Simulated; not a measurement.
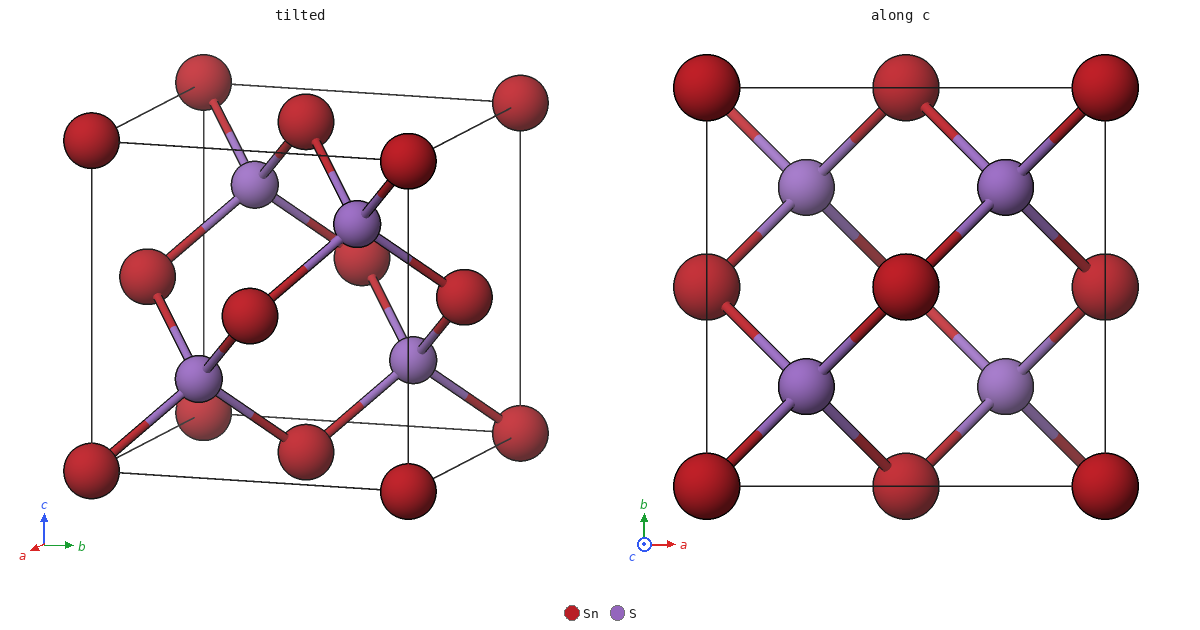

The crystal in a ball-and-stick representation, seen slightly off an axis and along the c axis. The outline marks the conventional unit cell.

SnS, zinc blende (sphalerite type), space group F-43m (No. 216), a = 6.865 Å, b = 6.865 Å, c = 6.865 Å, α = 90.00°, β = 90.00°, γ = 90.00°. It goes back to a structure type filled with these elements by a generator (whether the compound takes this form wasn't checked). The cell was then strained or its atoms displaced on purpose. It went into a calculation with the program.

This one geometry was computed with an electronic-structure code (DFT, plane waves, PAW) at three levels of theory: HSE06, r2SCAN and PBE. It was relaxed with r2SCAN and then strained.

How does the band gap change with the level of theory?

Answer. PBE: a gap of 0.60 eV, indirect; r2SCAN: a gap of 0.68 eV, indirect; HSE06: a gap of 1.03 eV, indirect.

Collect the results in a table.

Answer.
| level | cutoff (eV) | k-mesh of the run's cell | gap (eV) | pressure (GPa) |
| --- | --- | --- | --- | --- |
| HSE06 | 420 | 6×6×6 | 1.03 | -4.6 |
| r2SCAN | 500 | 8×8×8 | 0.68 | -4.7 |
| PBE | 420 | 8×8×8 | 0.60 | -4.0 |

Gaps are taken on the k-mesh or band path of each run.

Wall time of the runs with 2 atoms in the input: PBE single point, 2.1 s; r2SCAN single point, 4.1 s; HSE06 single point, 59 s. They ran on 4 threads (processor not recorded). Each time covers all that its run computed. The program was a development build.
